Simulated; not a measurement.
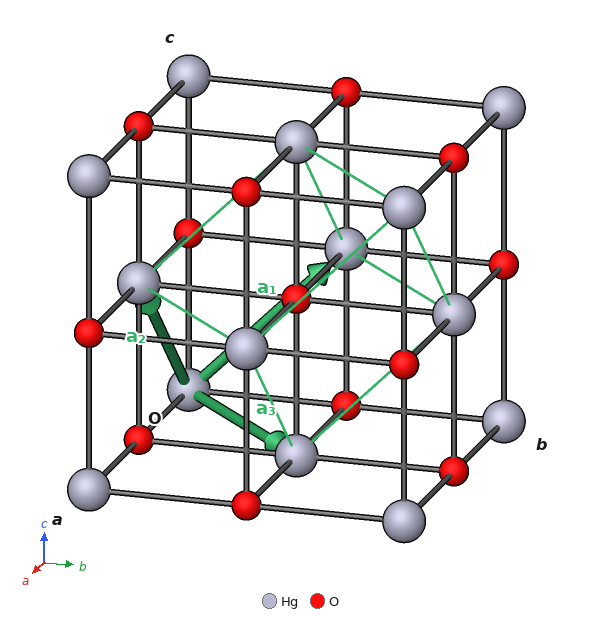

Crystal: HgO, the end point of a relaxation with the program, DFT, PBE, PAW with the program's default frozen-core files, scalar-relativistic; the starting structure was generated, so it need not be a known form of this composition. The conventional cell (thin) and a primitive cell (coloured, vectors a₁, a₂, a₃). The drawing is computed from the coordinates (standard cell, symmetry found to 0.002 Å).

a = 4.922 Å, b = 4.922 Å, c = 4.922 Å, α = 90.00°, β = 90.00°, γ = 90.00°.

What is the centring, and how are the primitive vectors built?

Answer. F, face-centred cubic, with lattice points at (0, 0, 0), (1/2, 1/2, 0), (1/2, 0, 1/2), (0, 1/2, 1/2). a₁ = 1/2 b + 1/2 c; a₂ = 1/2 a + 1/2 c; a₃ = 1/2 a + 1/2 b.

Give the primitive cell's size and content.

Answer. Edges 3.480, 3.480, 3.480 Å; angles 60.00°, 60.00°, 60.00°; volume 29.81 Å³, 1/4 of the conventional cell; 2 of its 8 atoms.

Time and hardware: the run behind this (2 atoms in its input) took 16 s (wall time) on one thread (processor not recorded). The program was a development build.
